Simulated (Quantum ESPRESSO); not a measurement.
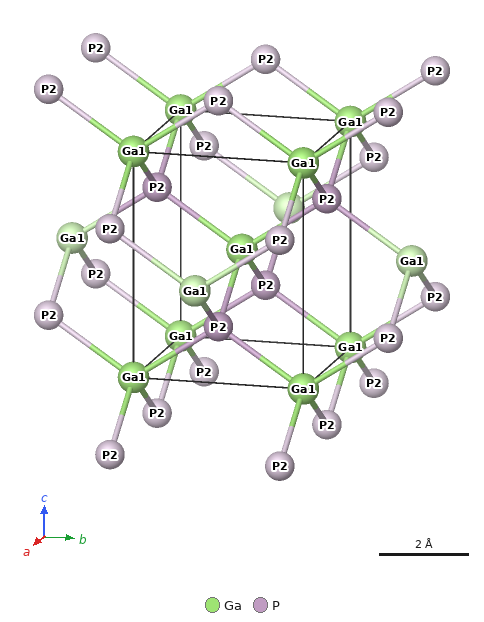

Figure 1. The structure as given in the input (ball-and-stick view of the cell 2 times as large as that of the calculation, set on its symmetry axes, seen slightly off an axis; neighbours outside the cell are drawn fainter; atoms are numbered from 1 in the order of the input). Near neighbours in the crystal (not all of them lie inside the picture): Ga has 4 P at 2.37 Å; P has 4 Ga at 2.37 Å.

Run report: GaP, single-point calculation (part 1 of 2)

GaP (I-4m2, 2 atoms in the cell), computed with Kohn-Sham DFT of a periodic cell, LDA, PseudoDojo 0.4.1 SR LDA standard, no spin polarisation (Quantum ESPRESSO 7.5).

The input
```
&CONTROL
  calculation = 'scf'
  prefix = 'pwscf'
  outdir = './tmp'
  pseudo_dir = './pseudo'
  tprnfor = .true.
  tstress = .true.
  disk_io = 'nowf'
/
&SYSTEM
  ibrav = 0
  nat = 2
  ntyp = 2
  ecutwfc = 80
  nbnd = 15
  occupations = 'smearing'
  smearing = 'gaussian'
  degauss = 0.00073499
/
&ELECTRONS
  conv_thr = 4d-10
  electron_maxstep = 120
  mixing_beta = 0.5
/
ATOMIC_SPECIES
Ga    69.7230 Ga.upf
P     30.9738 P.upf
CELL_PARAMETERS angstrom
   0.0000000000    2.8010000000    2.6180575000
   2.8010000000    0.0000000000    2.6180575000
   2.8010000000    2.8010000000    0.0000000000
ATOMIC_POSITIONS crystal
Ga     0.0000000000    0.0000000000    0.0000000000
P      0.2500000000    0.2500000000    0.2500000000
K_POINTS automatic
8 8 8 0 0 0
```

Hardware: 1 thread of AMD EPYC (Zen 3), 192 GiB of memory available, shared host.

Run as:
```bash
OMP_NUM_THREADS=1 pw.x -in pw.in > pw.out
```

Log
```
This program is part of the open-source Quantum ESPRESSO suite
     for quantum simulation of materials; please cite
         "P. Giannozzi et al., J. Phys.:Condens. Matter 21 395502 (2009);
         "P. Giannozzi et al., J. Phys.:Condens. Matter 29 465901 (2017);
         "P. Giannozzi et al., J. Chem. Phys. 152 154105 (2020);
          URL
     in publications or presentations arising from this work. More details at

     Message from routine setup:
     using ibrav=0 with symmetry is DISCOURAGED, use correct ibrav instead

     G-vector sticks info
     --------------------
     sticks:   dense  smooth     PW     G-vecs:    dense   smooth      PW
     Sum        1187    1187    353                26849    26849    4347

     Using Slab Decomposition

     bravais-lattice index     =            0
     lattice parameter (alat)  =       7.2453  a.u.
     unit-cell volume          =     277.2247 (a.u.)^3
     number of atoms/cell      =            2
     number of atomic types    =            2
     number of electrons       =        18.00
     number of Kohn-Sham states=           15
     kinetic-energy cutoff     =      80.0000  Ry
     charge density cutoff     =     320.0000  Ry
     scf convergence threshold =      4.0E-10
     mixing beta               =       0.5000
     number of iterations used =            8  plain     mixing
     Exchange-correlation= SLA  PW   NOGX NOGC
                           (   1   4   0   0   0   0   0)

     celldm(1)=   7.245277  celldm(2)=   0.000000  celldm(3)=   0.000000
     celldm(4)=   0.000000  celldm(5)=   0.000000  celldm(6)=   0.000000

     crystal axes: (cart. coord. in units of alat)
               a(1) = (   0.000000   0.730562   0.682846 )
               a(2) = (   0.730562   0.000000   0.682846 )
               a(3) = (   0.730562   0.730562   0.000000 )

     reciprocal axes: (cart. coord. in units 2 pi/alat)
               b(1) = ( -0.684405  0.684405  0.732229 )
               b(2) = (  0.684405 -0.684405  0.732229 )
               b(3) = (  0.684405  0.684405 -0.732229 )

     PseudoPot. # 1 for Ga read from file:
     Ga.upf
     Pseudo is Norm-conserving + core correction, Zval = 13.0
     Generated using ONCVPSP code by D. R. Hamann
     Using radial grid of 1858 points,  6 beta functions with:
                l(1) =   0
                l(2) =   0
                l(3) =   1
                l(4) =   1
                l(5) =   2
                l(6) =   2

     PseudoPot. # 2 for P  read from file:
     P.upf
     Pseudo is Norm-conserving + core correction, Zval =  5.0
     Generated using ONCVPSP code by D. R. Hamann
     Using radial grid of 1298 points,  6 beta functions with:
                l(1) =   0
                l(2) =   0
                l(3) =   1
                l(4) =   1
                l(5) =   2
                l(6) =   2

     atomic species   valence    mass     pseudopotential
     Ga               13.00    69.72300     Ga( 1.00)
     P                 5.00    30.97380     P ( 1.00)

      8 Sym. Ops. (no inversion) found

   Cartesian axes

     site n.     atom                  positions (alat units)
         1        Ga     tau(   1) = (   0.0000000   0.0000000   0.0000000  )
         2        P      tau(   2) = (   0.3652809   0.3652809   0.3414232  )

     number of k points=    59  Gaussian smearing, width (Ry)=  0.0007
                       cart. coord. in units 2pi/alat
        k(    1) = (   0.0000000   0.0000000   0.0000000), wk =   0.0039062
        k(    2) = (   0.0855506   0.0855506  -0.0915286), wk =   0.0312500
        k(    3) = (   0.1711012   0.1711012  -0.1830572), wk =   0.0312500
        k(    4) = (   0.2566518   0.2566518  -0.2745859), wk =   0.0312500
        k(    5) = (  -0.3422024  -0.3422024   0.3661145), wk =   0.0156250
        k(    6) = (   0.1711012   0.0000000   0.0000000), wk =   0.0156250
        k(    7) = (   0.2566518   0.0855506  -0.0915286), wk =   0.0625000
        k(    8) = (   0.3422024   0.1711012  -0.1830572), wk =   0.0625000
        k(    9) = (  -0.2566518  -0.4277529   0.4576431), wk =   0.0625000
        k(   10) = (  -0.1711012  -0.3422024   0.3661145), wk =   0.0625000
        k(   11) = (  -0.0855506  -0.2566518   0.2745859), wk =   0.0625000
        k(   12) = (   0.0000000  -0.1711012   0.1830572), wk =   0.0312500
        k(   13) = (   0.3422024   0.0000000   0.0000000), wk =   0.0156250
        k(   14) = (   0.4277529   0.0855506  -0.0915286), wk =   0.0625000
        k(   15) = (  -0.1711012  -0.5133035   0.5491717), wk =   0.0625000
        k(   16) = (  -0.0855506  -0.4277529   0.4576431), wk =   0.0625000
        k(   17) = (   0.0000000  -0.3422024   0.3661145), wk =   0.0312500
        k(   18) = (   0.5133035  -0.0000000   0.0000000), wk =   0.0156250
        k(   19) = (  -0.0855506  -0.5988541   0.6407004), wk =   0.0625000
        k(   20) = (   0.0000000  -0.5133035   0.5491717), wk =   0.0312500
        k(   21) = (  -0.6844047   0.0000000   0.0000000), wk =   0.0078125
        k(   22) = (   0.0000000   0.0000000   0.1830572), wk =   0.0078125
        k(   23) = (   0.1711012   0.1711012   0.0000000), wk =   0.0156250
        k(   24) = (   0.2566518   0.2566518  -0.0915286), wk =   0.0312500
        k(   25) = (  -0.3422024  -0.3422024   0.5491717), wk =   0.0312500
        k(   26) = (  -0.2566518  -0.2566518   0.4576431), wk =   0.0312500
        k(   27) = (  -0.1711012  -0.1711012   0.3661145), wk =   0.0312500
        k(   28) = (  -0.0855506  -0.0855506   0.2745859), wk =   0.0312500
        k(   29) = (   0.3422024   0.1711012   0.0000000), wk =   0.0312500
        k(   30) = (  -0.2566518  -0.4277529   0.6407004), wk =   0.0625000
        k(   31) = (  -0.1711012  -0.3422024   0.5491717), wk =   0.0625000
        k(   32) = (  -0.0855506  -0.2566518   0.4576431), wk =   0.0625000
        k(   33) = (   0.0000000  -0.1711012   0.3661145), wk =   0.0312500
        k(   34) = (   0.3422024  -0.0000000   0.1830572), wk =   0.0312500
        k(   35) = (  -0.1711012  -0.5133035   0.7322290), wk =   0.0312500
        k(   36) = (  -0.0855506  -0.4277529   0.6407004), wk =   0.0625000
        k(   37) = (   0.0000000  -0.3422024   0.5491717), wk =   0.0312500
        k(   38) = (  -0.2566518   0.5988541  -0.4576431), wk =   0.0625000
        k(   39) = (  -0.1711012   0.6844047  -0.5491717), wk =   0.0312500
        k(   40) = (  -0.6844047   0.1711012  -0.0000000), wk =   0.0156250
        k(   41) = (  -0.1711012   0.5133035  -0.3661145), wk =   0.0312500
        k(   42) = (  -0.0855506   0.5988541  -0.4576431), wk =   0.0625000
        k(   43) = (  -0.6844047   0.0000000   0.1830572), wk =   0.0156250
        k(   44) = (  -0.0000000   0.5133035  -0.3661145), wk =   0.0312500
        k(   45) = (   0.0000000   0.0000000   0.3661145), wk =   0.0078125
        k(   46) = (  -0.3422024  -0.3422024   0.7322290), wk =   0.0156250
        k(   47) = (  -0.2566518  -0.2566518   0.6407004), wk =   0.0312500
        k(   48) = (  -0.1711012  -0.1711012   0.5491717), wk =   0.0312500
        k(   49) = (  -0.0855506  -0.0855506   0.4576431), wk =   0.0312500
        k(   50) = (  -0.1711012  -0.3422024   0.7322290), wk =   0.0312500
        k(   51) = (  -0.0855506  -0.2566518   0.6407004), wk =   0.0625000
        k(   52) = (   0.0000000  -0.1711012   0.5491717), wk =   0.0312500
        k(   53) = (  -0.6844047   0.3422024   0.0000000), wk =   0.0156250
        k(   54) = (  -0.6844047   0.0000000   0.3661145), wk =   0.0078125
        k(   55) = (  -0.0000000  -0.0000000   0.5491717), wk =   0.0078125
        k(   56) = (  -0.1711012  -0.1711012   0.7322290), wk =   0.0156250
        k(   57) = (  -0.0855506  -0.0855506   0.6407004), wk =   0.0312500
        k(   58) = (  -0.6844047   0.5133035   0.0000000), wk =   0.0156250
        k(   59) = (   0.0000000   0.0000000  -0.7322290), wk =   0.0039062

     Dense  grid:    26849 G-vectors     FFT dimensions: (  45,  45,  45)

     Initial potential from superposition of free atoms

     starting charge      17.9978, renormalised to      18.0000
     Starting wfcs are   13 randomized atomic wfcs +    2 random wfcs

     Self-consistent Calculation

     iteration #  1     ecut=    80.00 Ry     beta= 0.50
     Davidson diagonalization with overlap
     ethr =  1.00E-02,  avg # of iterations =  4.7

     Threshold (ethr) on eigenvalues was too large:
     Diagonalizing with lowered threshold

     Davidson diagonalization with overlap
     ethr =  3.81E-04,  avg # of iterations =  2.5

     total energy              =    -166.68429722 Ry
     estimated scf accuracy    <       0.06841652 Ry

     iteration #  2     ecut=    80.00 Ry     beta= 0.50
     Davidson diagonalization with overlap
     ethr =  3.80E-04,  avg # of iterations =  2.1

     total energy              =    -166.69455107 Ry
     estimated scf accuracy    <       0.00628903 Ry

     iteration #  3     ecut=    80.00 Ry     beta= 0.50
     Davidson diagonalization with overlap
     ethr =  3.49E-05,  avg # of iterations =  4.7

     total energy              =    -166.69465902 Ry
     estimated scf accuracy    <       0.00107569 Ry

     iteration #  4     ecut=    80.00 Ry     beta= 0.50
     Davidson diagonalization with overlap
     ethr =  5.98E-06,  avg # of iterations =  3.4

     total energy              =    -166.69470151 Ry
     estimated scf accuracy    <       0.00001309 Ry

     iteration #  5     ecut=    80.00 Ry     beta= 0.50
     Davidson diagonalization with overlap
     ethr =  7.27E-08,  avg # of iterations =  2.8

     total energy              =    -166.69470507 Ry
     estimated scf accuracy    <       0.00000106 Ry

     iteration #  6     ecut=    80.00 Ry     beta= 0.50
     Davidson diagonalization with overlap
     ethr =  5.91E-09,  avg # of iterations =  2.0

     total energy              =    -166.69470525 Ry
     estimated scf accuracy    <       0.00000004 Ry

     iteration #  7     ecut=    80.00 Ry     beta= 0.50
     Davidson diagonalization with overlap
     ethr =  2.25E-10,  avg # of iterations =  2.9

     total energy              =    -166.69470527 Ry
     estimated scf accuracy    <          5.5E-09 Ry

     iteration #  8     ecut=    80.00 Ry     beta= 0.50
     Davidson diagonalization with overlap
     ethr =  3.05E-11,  avg # of iterations =  3.0

     total energy              =    -166.69470526 Ry
     estimated scf accuracy    <       0.00000003 Ry

     iteration #  9     ecut=    80.00 Ry     beta= 0.50
     Davidson diagonalization with overlap
     ethr =  3.05E-11,  avg # of iterations =  2.2

     End of self-consistent calculation

          k = 0.0000 0.0000 0.0000 (  3343 PWs)   bands (ev):

    -7.4983  -7.4983  -7.4883  -7.4038  -7.4027  -5.2309   7.0557   7.0557
     7.3949   8.6210  10.8978  11.0497  11.0497  15.5909  16.3067

          k = 0.0856 0.0856-0.0915 (  3364 PWs)   bands (ev):

    -7.5074  -7.4938  -7.4868  -7.4032  -7.4032  -5.0325   5.4834   6.8011
     7.0912   9.3497  11.1788  11.3703  11.6092  15.8226  16.3214

          k = 0.1711 0.1711-0.1831 (  3358 PWs)   bands (ev):

    -7.5331  -7.4845  -7.4782  -7.4035  -7.3999  -4.4684   3.2688   6.3199
     6.7131   9.0653  11.7365  11.8855  13.3170  15.9367  16.0259

          k = 0.2567 0.2567-0.2746 (  3352 PWs)   bands (ev):

    -7.5574  -7.4779  -7.4707  -7.4021  -7.3939  -3.6793   1.4027   5.9447
     6.4263   8.6838  11.6621  12.1569  14.9632  16.4658  17.3887

          k =-0.3422-0.3422 0.3661 (  3362 PWs)   bands (ev):

    -7.5670  -7.4760  -7.4682  -7.4008  -7.3906  -3.1948   0.5485   5.8090
     6.3242   8.5435  11.5661  12.1621  15.2521  17.5699  18.3467

          k = 0.1711 0.0000 0.0000 (  3355 PWs)   bands (ev):

    -7.5169  -7.4891  -7.4810  -7.4065  -7.4002  -4.9771   5.4455   6.4848
     6.7420   9.9964  10.5097  11.6468  12.1254  14.8581  16.7278

          k = 0.2567 0.0856-0.0915 (  3356 PWs)   bands (ev):

    -7.5361  -7.4804  -7.4735  -7.4085  -7.3979  -4.5426   3.8151   5.9672
     6.2394  10.0327  10.9334  12.3929  12.8711  14.8831  17.0386

          k = 0.3422 0.1711-0.1831 (  3346 PWs)   bands (ev):

    -7.5560  -7.4748  -7.4662  -7.4063  -7.3955  -3.8147   1.9785   5.3480
     5.9348   9.7536  11.3881  12.8483  13.5498  16.4889  17.4745

          k =-0.2567-0.4278 0.4576 (  3349 PWs)   bands (ev):

    -7.5677  -7.4729  -7.4633  -7.4026  -7.3938  -3.1304   0.7387   4.9004
     5.9239   9.5766  11.4355  12.6644  15.1296  17.1069  18.4132

          k =-0.1711-0.3422 0.3661 (  3356 PWs)   bands (ev):

    -7.5645  -7.4734  -7.4655  -7.4039  -7.3937  -3.2808   1.0063   4.7625
     6.1743   9.6198  11.6587  12.4292  14.8559  16.7044  17.4368
```

The LDA single point behind this (2 atoms in its input) took 44 s on one thread of AMD EPYC 7R43 (Zen 3). The machine was shared, so the time is rough.
